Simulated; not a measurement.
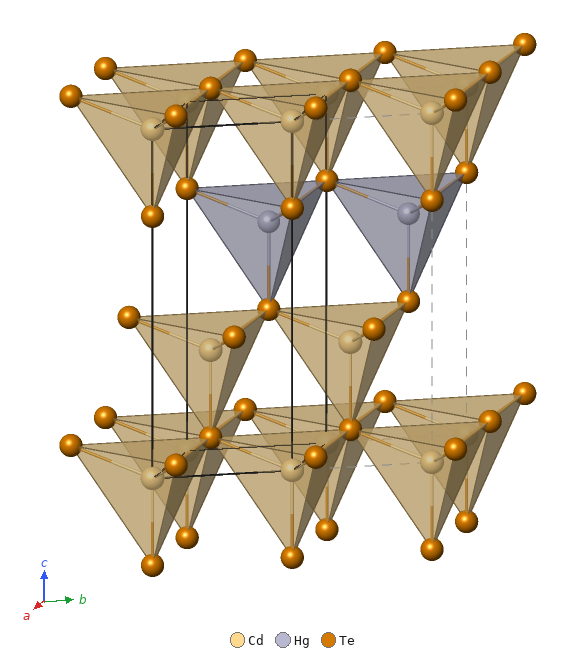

Shown here is a polyhedral view of the crystal, taken slightly off an axis. The solid frame is a single conventional unit cell within a 1×2×1 block. Some neighbours outside the box are added.

Cd$_{2}$HgTe$_{3}$, space group P3m1 (No. 156), a = 4.69 Å, b = 4.69 Å, c = 11.47 Å, α = 90.00°, β = 90.00°, γ = 120.00°.

Computed with DFT r2SCAN, scalar-relativistic, plane waves, PAW. Settings: a kinetic-energy cutoff of 500 eV, a 12×12×4 grid in reciprocal space, Gaussian smearing of 0.1 eV, no spin polarisation.

How large a gap does the method give, if there is one?

Answer. A semiconductor at this level, with a gap of 0.33 eV, direct.

State the hydrostatic pressure.

Answer. The computed pressure is -1.1 GPa (stretched: it would shrink).

It goes back to a structure type filled with these elements by a generator (whether the compound takes this form wasn't checked). Earlier steps of the study, as a rule a relaxation of our own, may have changed the cell and positions, so they can lie some per cent off the listed ones. A calculation with the program used it as input.

The r2SCAN single point behind this (6 atoms in its input) took 1.8 min (wall time) on 4 threads of Intel Xeon 6975P-C (Granite Rapids), with a peak memory of 2.3 GiB. Launch command: `dft run input.yaml --threads 4 --pin off --max-ram 8192MiB --backend cpu --events-out ev --progress --plain --runs-dir out`. The host was shared, so the time is rough. The program was a development build.
